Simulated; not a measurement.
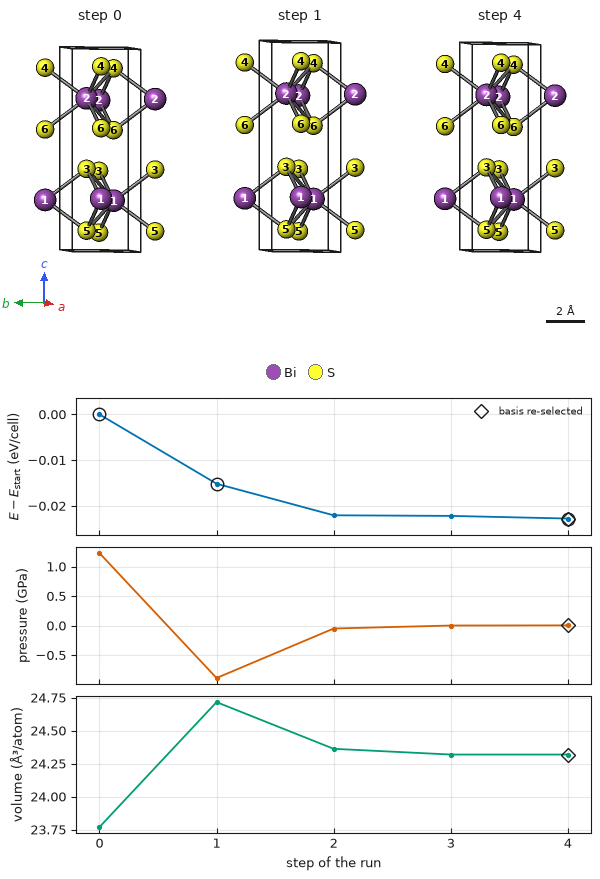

Frames of a relaxation of a crystal of BiS$_{2}$ (built on the MoS2-164 type type), marked on the history of the run. The picture is a ball-and-stick view of the cell of the calculation, seen from a free direction.

The calculation used DFT, r2SCAN+rVV10, plane waves, PAW. Settings: plane-wave cutoff 500 eV; k-point mesh 12 × 12 × 2; occupations fermi dirac; smearing width 0.03 eV; no spin polarisation; cell and atoms relaxed; force threshold 0.01 eV/Å; at most 120 steps.

### Describe the path.

Over 3 accepted moves (4 points after the start) the energy falls by 22.8 meV per cell of the calculation. The largest force component goes from 0.047 to 0.0017 eV/Å. Pressure: 1.23 GPa at the start and 0.00 GPa at the end. At 1 point the geometry stayed and the basis and grid were re-selected for the new cell (energy shift of 0.6 meV per cell of the calculation at most each time). The largest moves relative to the cell, 0.024 Å, are those of S3, S4, S5 and S6. S5 goes along +c. Bi stays in place. The volume changes by +2.3 %, with a = b 3.898 → 3.899 Å (0.0 %), c 10.836 → 11.081 Å (+2.3 %). Some distances before and after: Bi1–S3 2.792 → 2.800 Å. The space group stays P6_3/mmc (No. 194). Energy changes below include the shifts from bases selected anew. From step 0 to 1: S atoms move most (0.03 Å), volume +4.0 %, energy −15.1 meV per cell of the calculation. From step 1 to 4: volume −1.6 %, energy −7.6 meV per cell of the calculation.

| step | E − E(0), meV/atom | largest force component, eV/Å | pressure, GPa | volume, Å³/atom | note |
| --- | --- | --- | --- | --- | --- |
| 0 | 0.00 | 0.0465 | 1.23 | 23.770 |  |
| 1 | -2.52 | 0.0417 | -0.89 | 24.717 |  |
| 2 | -3.67 | 0.0091 | -0.05 | 24.363 |  |
| 3 | -3.70 | 0.0017 | 0.00 | 24.319 |  |
| 4 | -3.79 | 0.0017 | 0.00 | 24.319 | same geometry, new basis |

The r2SCAN+rVV10 relaxation behind this (6 atoms in its input) needed 73 s on 2 threads of Arm Neoverse V1, with a peak memory of 0.96 GiB. Command: `dft run input.yaml --threads 2 --pin off --max-ram 2211MiB --backend cpu --events-out ev --progress --plain --runs-dir out`. The host was shared with other jobs. The program was a development build.
